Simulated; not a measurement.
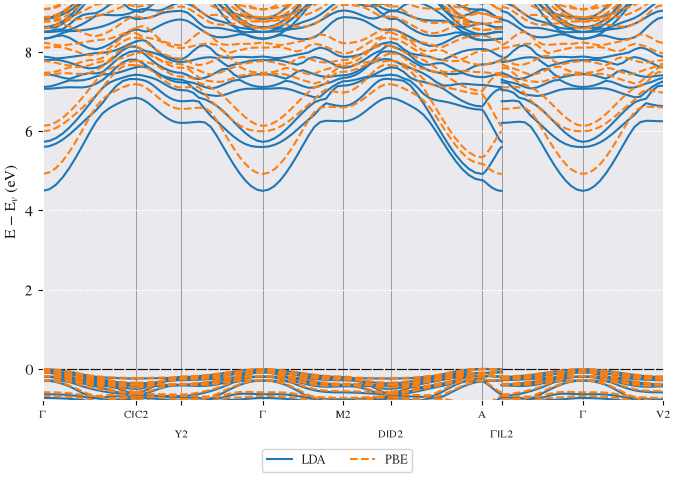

Band structures of KCl, space group Cm (No. 8), 8 atoms in the cell, by two methods on the same cell. Each is counted from its own valence-band top.

> What changes from one method to the other?

LDA gives a gap of 4.49 eV along the path and PBE gives a gap of 4.92 eV along the path. Over the top 3 filled bands the two differ by 0.01 eV on average.

Settings. LDA: DFT LDA, scalar-relativistic, plane waves, PAW, no spin polarisation, 6×6×2 k mesh, 420 eV cutoff, Gaussian smearing of 0.02 eV. PBE: DFT PBE, scalar-relativistic, plane waves, PAW, no spin polarisation, 6×6×2 k mesh, 420 eV cutoff.

The structure is an invented one, so it need not be a known or stable phase.

Run times: of two timed runs behind this (inputs of 8 atoms), the shorter needed 3.6 min of wall time and the longer 3.7 min, on one thread of Arm Neoverse V2. The hosts were shared, so the times are rough. The program was a development build.
